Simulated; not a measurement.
Given this structure, the geometry relaxed with DFT r2SCAN, scalar-relativistic, plane waves, PAW; the starting structure was generated, so it need not be a known form of this composition, written in its standard cell:

```
Y
1.0
     3.76087    0.00000    0.00000
     0.00000    5.77423    0.00000
     0.00000    0.00000   12.46028
Y
8
Direct
  0.00000 0.00000 0.13849
  0.50000 0.00000 0.36151
  0.00000 0.50000 0.63849
  0.50000 0.50000 0.86151
  0.50000 0.00000 0.63849
  0.00000 0.00000 0.86151
  0.50000 0.50000 0.13849
  0.00000 0.50000 0.36151
```

### Predict the [001] zone-axis pattern (300 kV, kinematic, B = 0.5 Å²).

The spots form a rectangular net whose two shortest vectors correspond to d = 2.89 Å and 1.88 Å, 90.0° apart. They are 0 2 0 and 2 0 0. The pattern has symmetry 2mm. The lattice centring (F) removes all reflections that break h + k = 2n, h + l = 2n.

Strongest reflections with d > 0.80 Å, one of each family (|F|² from tabulated Gaussian fits of the electron scattering factors, times a small damping for the curvature of the Ewald sphere):

| hkl | d (Å) | I (strongest = 100) |
| --- | --- | --- |
| 0 2 0 | 2.887 | 100 |
| 2 0 0 | 1.880 | 42 |
| 2 2 0 | 1.576 | 28 |
| 0 4 0 | 1.444 | 22 |
| 2 4 0 | 1.145 | 12 |
| 0 6 0 | 0.962 | 7 |

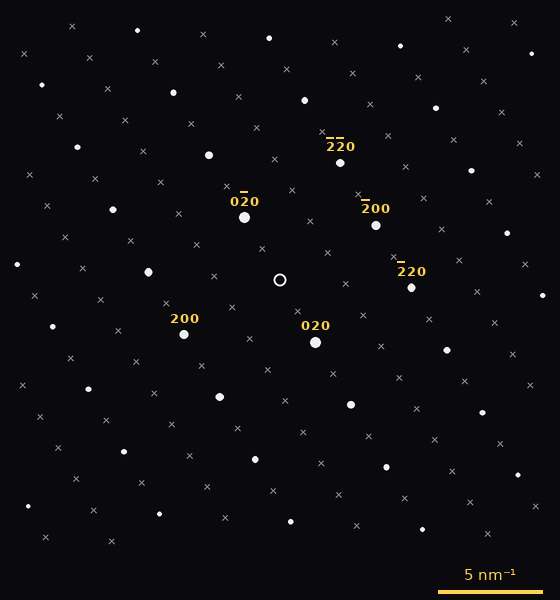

Calculated pattern, seen from the source side with [001] pointing towards the source; crosses mark the places of extinct reflections.

Cost: the r2SCAN cell relaxation behind this (4 atoms in its input) took 7.6 min (wall time) on one thread (processor not recorded). The program was a development build.
